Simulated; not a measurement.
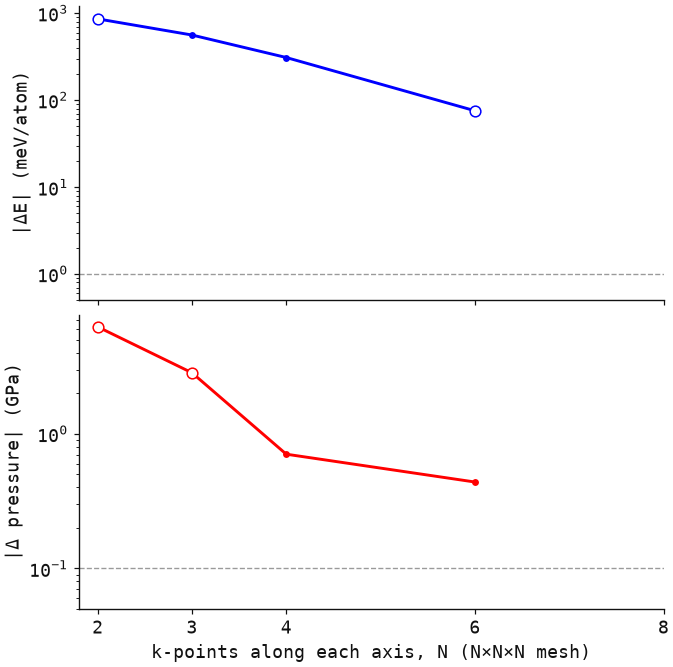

One cell, run at 5 values of the k-point mesh.
The run: Al (Fm-3m, 1 atom in the cell), by HSE06, plane waves, PAW datasets (development build); cutoff 420 eV, Fermi–Dirac smearing of 0.02 eV.
ΔE is the free energy less its value at the densest setting, 8×8×8.
Dashed lines or grey bands mark the tolerance: 1 meV/atom and 0.1 GPa.
On logarithmic panels, open markers lie below the reference value and filled ones above.

From which setting is the free energy converged to 1 meV/atom?

Answer. The free energy at the last setting but one, 6×6×6, is still more than 1 meV/atom from the densest setting's value, so the scan doesn't show it converged. It is off by 860 meV/atom at 2×2×2, 310 meV/atom at 4×4×4 and 76 meV/atom at 6×6×6.

And the pressure, to 0.1 GPa?

Answer. The pressure at the last setting but one, 6×6×6, is still more than 0.1 GPa from the densest setting's value, so the scan doesn't show it converged. It is off by 6.3 GPa at 2×2×2, 0.71 GPa at 4×4×4 and 0.44 GPa at 6×6×6.
